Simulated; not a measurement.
# Run report: SnPd2, band-structure calculation

System: SnPd2 (Fd-3m, 6 atoms in the cell).
Method: DFT with r2SCAN, PAW plane waves, no spin polarisation.

The structure is a generated one, with these elements put on the sites of a known structure type; it need not be a known phase. Figures and captions count atoms from 1; the log counts them from 0 in places.

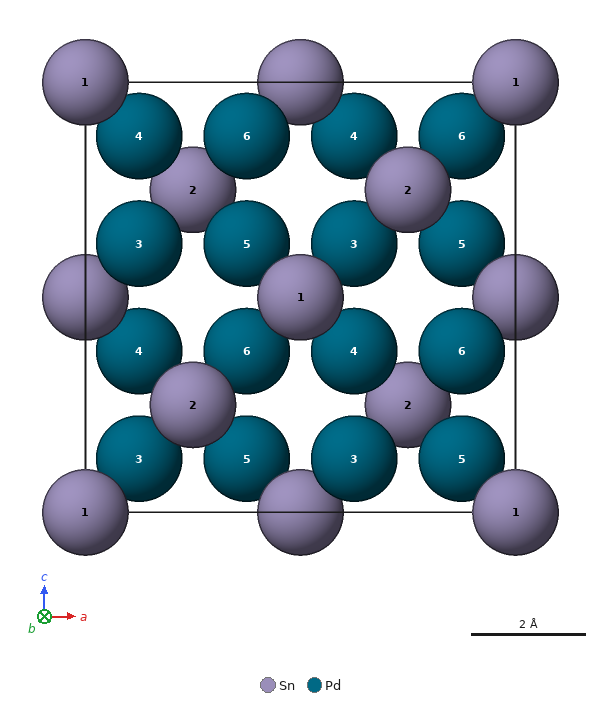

The input geometry (spheres-only view of the cell 4 times as large as that of the calculation, set on its symmetry axes, along the b axis; atoms are numbered from 1 in the order of the input).

## Results in brief

| quantity | value |
| --- | --- |
| outcome | converged |
| space group (tolerance 0.01 Å) | Fd-3m (227) |
| electrons treated | 100 |
| free energy | −40021.0479 eV |
| Fermi energy | 16.173 eV |
| pressure | −2.98 GPa |
| electronic character | metal |
| largest force (length of the vector) | under 0.001 eV/Å |
| hardware | 1 thread of Arm Neoverse V1, 24 GiB of memory available, shared host |
| wall time | 80 s |
| peak memory | 0.76 GiB |

## The input
```yaml
crystal:
  lattice:
    - [0.0, 3.801917, 3.801917]
    - [3.801917, 0.0, 3.801917]
    - [3.801917, 3.801917, 0.0]
  atoms:
    - { symbol: Sn, position: [0.0, 0.0, 0.0] }
    - { symbol: Sn, position: [0.25, 0.25, 0.25] }
    - { symbol: Pd, position: [0.625, 0.625, 0.625] }
    - { symbol: Pd, position: [0.125, 0.625, 0.625] }
    - { symbol: Pd, position: [0.625, 0.625, 0.125] }
    - { symbol: Pd, position: [0.625, 0.125, 0.625] }
  symmetry: { tolerance: 0.0003 }
kpoints:
  mp_grid: { grid: [8, 8, 8], shift: [0, 0, 0] }
  band_path:
    path:
      - [0.0, 0.0, 0.0]
      - [0.5, 0.0, 0.5]
      - [0.625, 0.25, 0.625]
      - [0.375, 0.375, 0.75]
      - [0.0, 0.0, 0.0]
      - [0.5, 0.5, 0.5]
      - [0.5, 0.25, 0.75]
      - [0.5, 0.0, 0.5]
    npoints: 10
magnetization:
  spin_polarized: false
scf:
  occupations: { method: fermi_dirac }
  lower_state_search: "off"
  max_iter: 200
hamiltonian:
  pseudopotentials: { kind: paw }
  xc: r2scan
basis:
  ecutwfc: 500
  fft_grid_basis: typed
output:
  forces: true
  stress: true
  eigenvalues: true
  bader: true
  populations: true
  elf: true
  write_potential: true
  volumetric_format: npy
  dos:
    e_range: [-12, 8]
    de: 0.05
    projected: { site_lists: { Pd: [Pd], Sn: [Sn] } }
  write_density: true
checkpoint:
  read: saved_state
```

Run as:
```bash
dft run input.yaml --threads 1 --pin off --max-ram 2560MiB --backend cpu --events-out ev --progress --plain --runs-dir out
```

## Log
```
Engine: dft, aarch64-unknown-linux-gnu
Pseudopotentials: kind: paw
Pseudopotential: Sn, paw, valence charge 14, recommended cutoff 500 eV (meta_gga), Sn.paw
Pseudopotential: Pd, paw, valence charge 18, recommended cutoff 500 eV (meta_gga), Pd.paw
Functional definition: r2SCAN
  parameter k0 = 0.174
  parameter k1 = 0.065
  parameter a1 = 4.9479
  exchange = r2scan_x(k0 = k0, k1 = k1, a1 = a1)
  correlation = r2scan_c
Crystal: 6 atoms, lattice volume = 109.910 Å³
Basis set: ecut = 500 eV, 2741 PW (Γ), exchange–correlation on 160×160×160 points (64 copies of the dense FFT grid, shifted against one another)
Bands: 60, of which v1, the nominal top of the filled ones, is band 50 counted from 1 (49 counted from 0)
Symmetry: 48 space group operations
Space group: Fd-3m (ITA 227), of the structure as read, at distance tolerance 1.4e-3 Å
k-points: 29 of 512
Non-local potential: Sn, projectors of the file, l = 0: 2, l = 1: 2, l = 2: 2, l = 3: 2
Non-local potential: Pd, projectors of the file, l = 0: 2, l = 1: 2, l = 2: 2, l = 3: 1
PAW form: soft (Blöchl's): semilocal exchange-correlation on the pseudo side does not see the compensation charge
PAW frozen core: Sn, regenerated for the run's functional (the file was generated under x = pbe(κ = 0.804, μ = 0.2195149727645171), c = pbe(β = 0.06672455060314922))
PAW frozen core: Pd, regenerated for the run's functional (the file was generated under x = pbe(κ = 0.804, μ = 0.2195149727645171), c = pbe(β = 0.06672455060314922))
PAW one-centre angular grid: Sn, 590 points (default); XC on 249 of its mesh's 2787 points in the sphere
PAW one-centre angular grid: Pd, 590 points (default); XC on 160 Gauss nodes
Initial density: read from a saved state, or passed on in memory by an earlier SCF of this step, an earlier step, the calling program or the single point that the run made first
Initial wavefunctions: pseudopotential atomic-orbital guess
Functional: x = r2scan, c = r2scan; τ floored in thin density (d = 2e-4 eV/Å³)
iter 1 solved again at ethr=2.06e-5 eV; its pass at ethr=3.10e-3 eV (dr2=2.06e-2 eV) is discarded
SCF iter   1: F=-40021.034174 eV  HF=-40021.047717 eV  |F-HF|=1.35e-2  |Δ(HF+E_count)|=         —  Δρ=3.96e-3  dr2=1.94e-2  dr2_τ=2.06e-3  ethr=2.06e-5  ⟨swp⟩=1.9  Hψ=9073  notcnv=0
preconditioner: auto → Kerker (q_TF=auto, 2.686 Å⁻¹)  [metal: Δε(μ)=0.070 eV  Ē_g=13.231 eV  σ=0.100 eV  W_gap=0.17  n_scr=26 (ndim 8)  ℏωp=29.2 eV  f_vac=0.000  D(μ)=3.49/eV (n_scr^D=26)]
SCF iter   2: F=-40021.047423 eV  HF=-40021.047248 eV  |F-HF|=1.75e-4  |Δ(HF+E_count)|=   4.69e-4  Δρ=1.44e-3  dr2=1.18e-3  dr2_τ=3.69e-4  ethr=1.94e-5  ⟨swp⟩=2.4  Hψ=2492  notcnv=0
SCF iter   3: F=-40021.047716 eV  HF=-40021.047799 eV  |F-HF|=8.27e-5  |Δ(HF+E_count)|=   5.51e-4  Δρ=6.86e-4  dr2=4.34e-4  dr2_τ=2.79e-5  ethr=1.18e-6  ⟨swp⟩=2.2  Hψ=2605  notcnv=0
SCF iter   4: F=-40021.047942 eV  HF=-40021.047942 eV  |F-HF|=3.55e-7  |Δ(HF+E_count)|=   1.43e-4  Δρ=1.58e-4  dr2=2.11e-5  dr2_τ=9.76e-7  ethr=4.34e-7  ⟨swp⟩=2.0  Hψ=2533  notcnv=0
SCF iter   5: F=-40021.047940 eV  HF=-40021.047938 eV  |F-HF|=1.60e-6  |Δ(HF+E_count)|=   3.29e-6  Δρ=4.19e-5  dr2=1.39e-6  dr2_τ=7.62e-8  ethr=2.11e-8  ⟨swp⟩=2.0  Hψ=2725  notcnv=0
SCF iter   6: F=-40021.047940 eV  HF=-40021.047940 eV  |F-HF|=2.11e-7  |Δ(HF+E_count)|=   1.92e-6  Δρ=1.33e-5  dr2=1.58e-7  dr2_τ=7.23e-9  ethr=1.39e-9  ⟨swp⟩=2.0  Hψ=2746  notcnv=0
SCF iter   7: F=-40021.047940 eV  HF=-40021.047940 eV  |F-HF|=1.92e-8  |Δ(HF+E_count)|=   2.70e-7  Δρ=4.74e-6  dr2=4.90e-8  dr2_τ=1.15e-9  ethr=1.00e-10  ⟨swp⟩=9.7  Hψ=11239  notcnv=0
SCF 1 converged in 7 iterations: F = -40021.047940 eV  dr2 = 4.90e-8
  greatest PAW one-centre occupation: 1.003 electrons in one spin orbital (limit 2), on the Pd atom at site 3 (counted from 0), in its partial waves of l = 0
```

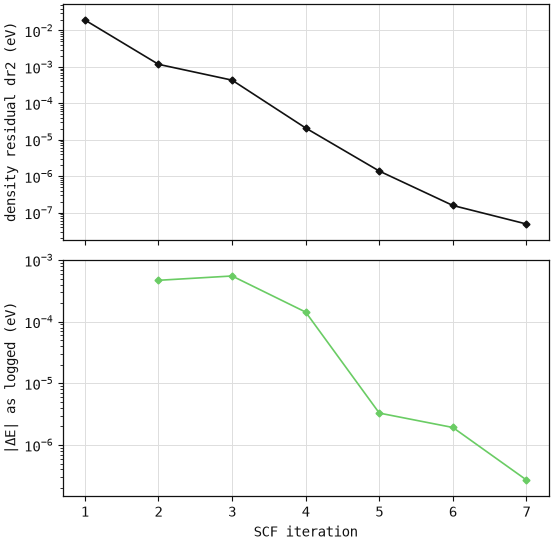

Convergence of the self-consistent field: density residual dr2 and size of the energy change against the SCF iteration. The residual falls at every step.

```
NSCF: frozen V_eff on 71 k-points
SCF converged after 7 iterations
Free energy (F): -40021.047940 eV
Harris-Foulkes:  -40021.047940 eV  (|F-HF|=1.92e-8)
Internal energy: -40020.931153 eV  (E = F + TS)
E sigma→0 (E₀):  -40020.989547 eV
Entropy (-TS):   -0.116787 eV (-19.465 meV/atom)
Fermi energy:    16.173268 eV
--- Per-component energies (eV) ---
  E_band       = -919.454924
  E_kinetic    = 2435.198551
  E_local      = -10036.491212  (includes V_loc(G=0)·N_el)
  E_nonlocal   = 806.203897
  E_hartree    = 4526.999223
  E_xc         = -1390.126040
  E_vxc        = -1139.421873  (∫ρ·V_xc dr)
  E_paw        = -23408.638117  (= ΣΔE_a)
  E_vpaw       = -2121.314542  (= ΣTr[D̂ρ^β])
  E_aug_tail   = 0.000458  (compensation charges beyond the density's cutoff)
  E_vtau       = 82.351964  (kinetic-family band-sum trace: ∫τ·v_τ [+ j·A + Jᵃ·Aᵃ] dr)
  E_ewald      = -12953.740206
  E_core_change = -0.337707  (= ΣΔE_core)
  E_smearing   = -0.116787  (= −TS)
  E_closure    = -0.000000  (closes the sum)
  Σ components = -40021.047940   (vs F -40021.047940, Δ=0.00e0)
--- Forces (eV/Å), atoms counted from 1 ---
  atom   1  Sn     0.00000000     0.00000000     0.00000000
  atom   2  Sn     0.00000000    -0.00000000    -0.00000000
  atom   3  Pd     0.00000000    -0.00000000     0.00000000
  atom   4  Pd     0.00000000    -0.00000000     0.00000000
  atom   5  Pd     0.00000000    -0.00000000     0.00000000
  atom   6  Pd     0.00000000    -0.00000000    -0.00000000
  max |Σ_I F_I| component: 7.40e-17 eV/Å
--- Stress (GPa, compression-positive) ---
       -2.983510       0.000000       0.000000
       -0.000000      -2.983510      -0.000000
        0.000000      -0.000000      -2.983510
  P = ⅓ Tr σ = -2.9835 GPa (-29.835 kbar)
--- Band table (eV; the first three rows and the last of 29) ---
  k-point 0: bands = ["-70.4939", "-70.4402", "-70.4402", "-70.4402", "-35.7352", "-35.4873", "-35.4873", "-35.4873", "-35.4069", "-35.4069", "-35.2462", "-35.2462", "-35.2462", "-35.2289", "-35.2289", "-35.2289", "-6.2600", "-6.2600", "-6.2600", "-6.2410", "-6.2410", "-6.1595", "-6.1595", "-6.1566", "-6.1566", "-6.1566", "5.6226", "9.9592", "11.0070", "11.0070", "11.0070", "11.5568", "11.5568", "11.5568", "11.8773", "12.0814", "12.0814", "14.4540", "14.4540", "14.4540", "14.6164", "14.6164", "14.6164", "14.6348", "14.6348", "15.4998", "15.4998", "15.4998", "16.2263", "16.2263", "16.2263", "17.4609", "18.0131", "18.0131", "18.0131", "18.8991", "19.8720", "19.8720", "23.6202", "23.6202"]
  k-point 1: bands = ["-70.4924", "-70.4417", "-70.4402", "-70.4402", "-35.7239", "-35.4847", "-35.4823", "-35.4823", "-35.4042", "-35.4042", "-35.2523", "-35.2523", "-35.2462", "-35.2434", "-35.2307", "-35.2307", "-6.2628", "-6.2628", "-6.2584", "-6.2373", "-6.2373", "-6.1655", "-6.1655", "-6.1585", "-6.1516", "-6.1516", "5.7489", "10.0488", "10.4431", "11.0907", "11.0907", "11.4533", "11.6212", "11.6212", "12.1196", "12.1196", "12.6038", "14.1399", "14.2722", "14.2722", "14.4453", "14.4603", "14.4603", "14.6023", "14.6023", "15.0128", "15.4796", "15.4796", "16.2262", "16.2942", "16.2942", "17.7848", "17.7848", "17.7937", "18.4541", "18.9089", "20.3114", "20.3114", "23.9302", "23.9302"]
  k-point 2: bands = ["-70.4883", "-70.4458", "-70.4402", "-70.4402", "-35.6949", "-35.4753", "-35.4705", "-35.4705", "-35.3943", "-35.3943", "-35.2834", "-35.2727", "-35.2727", "-35.2462", "-35.2325", "-35.2325", "-6.2667", "-6.2667", "-6.2552", "-6.2314", "-6.2314", "-6.1717", "-6.1717", "-6.1624", "-6.1473", "-6.1473", "6.1140", "9.6166", "10.2689", "11.3321", "11.3321", "11.3909", "11.7659", "11.7659", "12.2612", "12.2612", "13.2481", "13.4920", "13.7327", "13.7327", "14.2948", "14.2948", "14.4244", "14.5587", "14.5796", "14.5796", "15.1834", "15.1834", "16.1202", "16.1202", "16.2260", "17.6586", "17.9883", "17.9883", "18.2125", "20.7651", "21.0050", "21.0050", "24.6318", "24.8695"]
  k-point 28: bands = ["-70.4671", "-70.4671", "-70.4402", "-70.4402", "-35.5506", "-35.5506", "-35.4162", "-35.4162", "-35.3623", "-35.3623", "-35.3480", "-35.3480", "-35.2795", "-35.2795", "-35.2660", "-35.2660", "-6.2799", "-6.2799", "-6.2192", "-6.2192", "-6.2029", "-6.2029", "-6.1910", "-6.1910", "-6.1337", "-6.1337", "7.9322", "7.9322", "10.9431", "10.9431", "11.8987", "11.8987", "12.1118", "12.1118", "12.2971", "12.2971", "12.8439", "12.8439", "13.0715", "13.0715", "13.6774", "13.6774", "13.8808", "13.8808", "14.4410", "14.4410", "14.9862", "14.9862", "15.1412", "15.1412", "17.7614", "17.7614", "17.8318", "17.8318", "21.8511", "21.8511", "23.0984", "23.0984", "24.2447", "24.2447"]
--- Löwdin populations: 6 sites ---
  site symbol       q [e]
     0     Sn     14.6411
     1     Sn     14.6411
     2     Pd     17.3918
     3     Pd     17.3918
     4     Pd     17.3918
     5     Pd     17.3918
  spilling = 0.011505 (of n_electrons = 100.000000)
--- Bader charges: 6 sites ---
  site symbol  charge [e]  shift [e]
     0     Sn      0.5638     0.0000
     1     Sn      0.5638     0.0000
     2     Pd     -0.2819     0.0000
     3     Pd     -0.2819     0.0000
     4     Pd     -0.2819     0.0000
     5     Pd     -0.2819     0.0000
  estimated error of the sums over rays = 3.2e-4 e
```

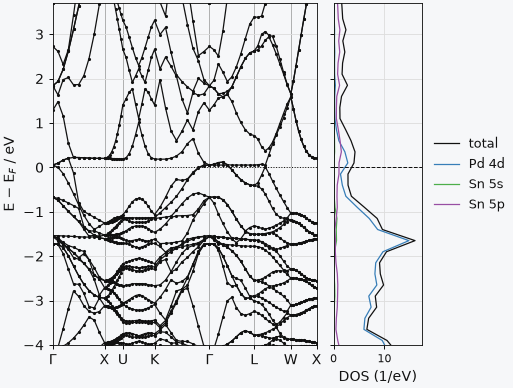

Band structure along Γ–X–U–K–Γ–L–W–X and density of states (projected on Löwdin-orthogonalised atomic shells), with energies from the Fermi level. Bands cross the Fermi level: a metal at this level of theory.

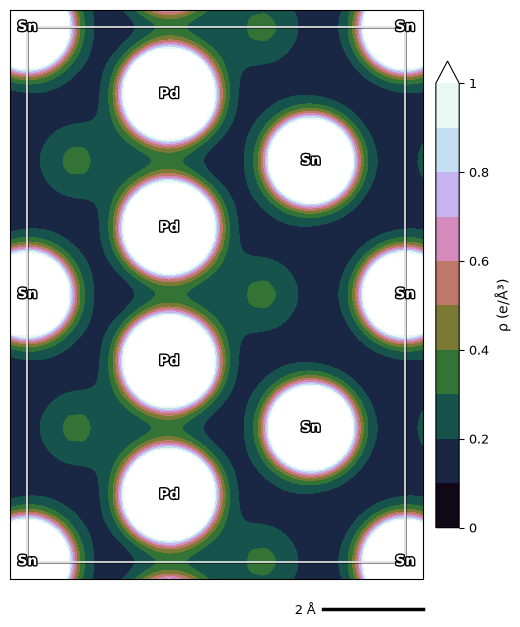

Valence charge density (pseudo) on the (101) plane of the conventional cell. The section cuts through Sn and Pd sites. Pd–Pd (2.69 Å): the density is about 0.33 e/Å³ at the midpoint. Sn–Pd (3.15 Å): the density is about 0.17 e/Å³ at the midpoint. Sn–Sn (3.29 Å): ρ at the midpoint is about 0.14 e/Å³. Away from the nuclei the density in this plane falls to 0.12 e/Å³ at its lowest. The plotted fields are those of the smooth pseudo-waves, so they aren't physical inside the PAW spheres.
